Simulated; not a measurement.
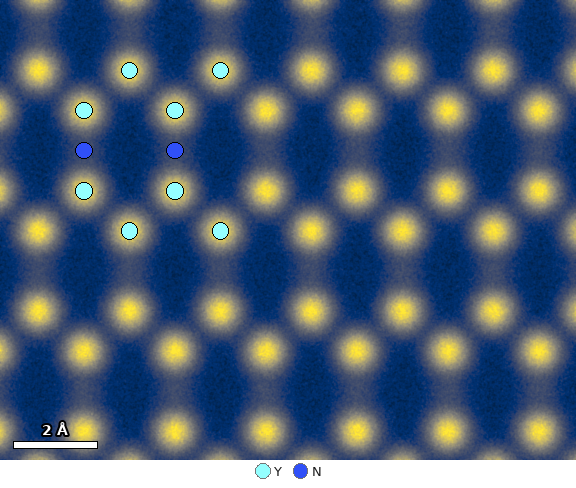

Z-contrast image of YN (P6_3/mmc, No. 194) along [201]. The image is simulated as a sum over atoms of Z^1.8, blurred by a 0.69 Å probe (no channelling). The display is stretched by a gamma of 0.65; percentages refer to the linear signal. Shot noise was added. Model: the end point of a relaxation at fixed volume with DFT PBEsol, scalar-relativistic, plane waves, PAW; the starting structure was generated, so it need not be a known form of this composition.

Coloured dots in one corner mark the columns of the model.

What can be read from this image?

Answer. The columns repeat on a centred rectangular net of 2.21 × 5.85 Å (plane group c2mm). The brightest columns hold 1 Y per repeat. The N columns make no clear peak of their own: they are too faint or too near a brighter column. The shortest distance between visible columns is 1.47 Å in projection (between Y columns). Along the beam the structure repeats every 8.94 Å (by the cell; the image doesn't show it).

Timing: the PBEsol fixed-volume relaxation behind this (4 atoms in its input) took 4.3 s (wall time) on 4 threads (processor not recorded). The program was a development build.
